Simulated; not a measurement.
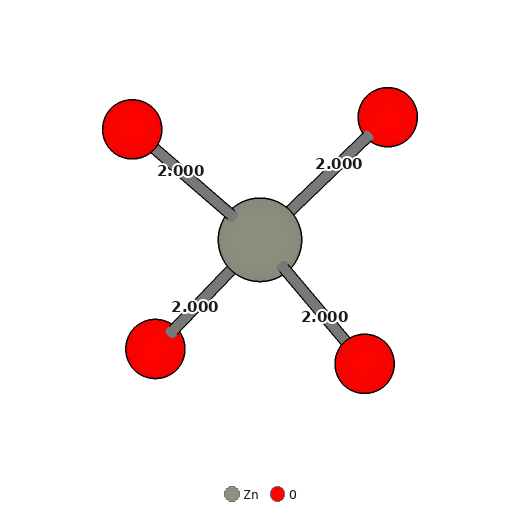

The surroundings of site Zn1 (at 0.000, 0.000, 0.000) in ZnO in space group F-43m, with bond lengths in Å.

The cell is taken from coordinates from a relaxation with the program, DFT, PBE, PAW with the program's default frozen-core files, scalar-relativistic; the starting structure was generated, so it need not be a known form of this composition.

```yaml
crystal:
  lattice:
    - [4.61802, 0.00000, 0.00000]
    - [0.00000, 4.61802, 0.00000]
    - [0.00000, 0.00000, 4.61802]
  atoms:
    - { symbol: Zn, position: [0.00000, 0.00000, 0.00000] }
    - { symbol: O, position: [0.25000, 0.25000, 0.75000] }
    - { symbol: Zn, position: [0.00000, 0.50000, 0.50000] }
    - { symbol: O, position: [0.25000, 0.75000, 0.25000] }
    - { symbol: Zn, position: [0.50000, 0.00000, 0.50000] }
    - { symbol: O, position: [0.75000, 0.25000, 0.25000] }
    - { symbol: Zn, position: [0.50000, 0.50000, 0.00000] }
    - { symbol: O, position: [0.75000, 0.75000, 0.75000] }
```

Bond valence s = exp((R0 − d)/b), R0 fitted to published crystal structures with b = 0.37 Å; R0 in Å: Zn2+–O 1.689.

Question: Calculate the bond-valence sum of Zn1 from the bonds drawn.

Answer: 4 × 0.431 = 1.73 v.u., against a formal valence of 2: underbonded (bonds long for this ion) by 0.27.

Question: And over the whole structure?

Answer:
| site | x, y, z | formal valence | bond-valence sum | difference |
| --- | --- | --- | --- | --- |
| Zn1 | 0.000, 0.000, 0.000 | +2 | 1.76 | -0.24 |
| O1 | 0.250, 0.250, 0.750 | −2 | 1.76 | -0.24 |

These sums include all anions within 5 Å. The global instability index (root mean square of the differences over all atoms) is 0.24 v.u.: above 0.2, which by the usual rule of thumb marks a strained structure, or a parameter that doesn't suit the bond. Cells relaxed with PBE tend to have slightly long bonds, which would lower such sums; a cell held at other lengths needn't follow.

Time and hardware: the run behind this (2 atoms in its input) took 22 s on one thread (processor not recorded). The program was a development build.
